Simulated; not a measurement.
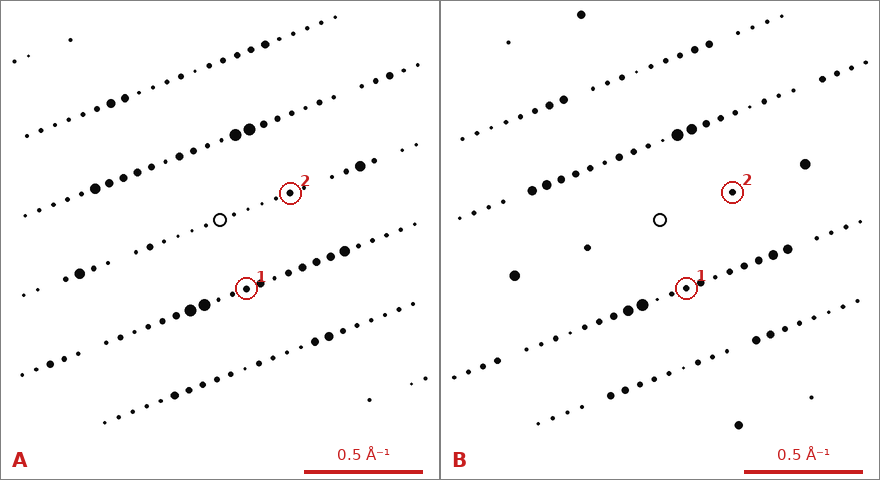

Kinematic electron diffraction patterns (300 kV, B = 0.5 Å², same scale) along [100] of the run's own cell, for the start and the end of one relaxation of MgS with DFT PBE, scalar-relativistic, plane waves, PAW. k mesh 9×9×3. The start is a generated model structure, and the relaxation ends in the nearest stationary point of its symmetry, not necessarily the ground state. Spot 1 is 0 -1 0 and spot 2 is 0 0 -5 in both.

Start structure:

```
CELL_PARAMETERS angstrom
3.69795 0.00000 0.00000
-1.84897 3.20252 0.00000
0.00000 0.00000 15.09687
ATOMIC_POSITIONS crystal
Mg 0.00000 0.00000 0.00000
S 0.66667 0.33333 0.10000
Mg 0.33333 0.66667 0.20000
S 0.66667 0.33333 0.30000
Mg 0.00000 0.00000 0.40000
S 0.66667 0.33333 0.50000
Mg 0.33333 0.66667 0.60000
S 0.00000 0.00000 0.70000
Mg 0.66667 0.33333 0.80000
S 0.33333 0.66667 0.90000
```

Which pattern belongs to the start structure, and which to the relaxed one?

B is the start: its cell gives d(1) = 3.203 Å, d(2) = 3.019 Å and an angle of 90.0°. A is the relaxed structure, with d(1) = 3.175 Å (-0.8 %), d(2) = 3.126 Å (+3.5 %) and 90.0°.

Name reflections whose intensity changes strongly on relaxation.

0 0 9, 0 0 11, 0 1 8 come into sight.

What did the relaxation do to the structure and the energy?

The volume changed by +1.8 % to 18.20 Å³ an atom; with the mean shift removed, the atoms moved by up to 0.14 Å relative to the cell; the space group stayed P-3m1 (No. 164); the free energy fell by 29 meV an atom. Relaxed cell: a = 3.667 Å, b = 3.667 Å, c = 15.629 Å, α = 90.00°, β = 90.00°, γ = 120.00°.

Timing: the PBE cell relaxation behind this (10 atoms in its input) took 82 s of wall time on one thread of Arm Neoverse V1, with a peak memory of 0.51 GiB. The command was `dft run input.yaml --threads 1 --pin off --max-ram 2560MiB --backend cpu --events-out ev --progress --plain --runs-dir out`. The host was shared with other jobs. The program was a development build.
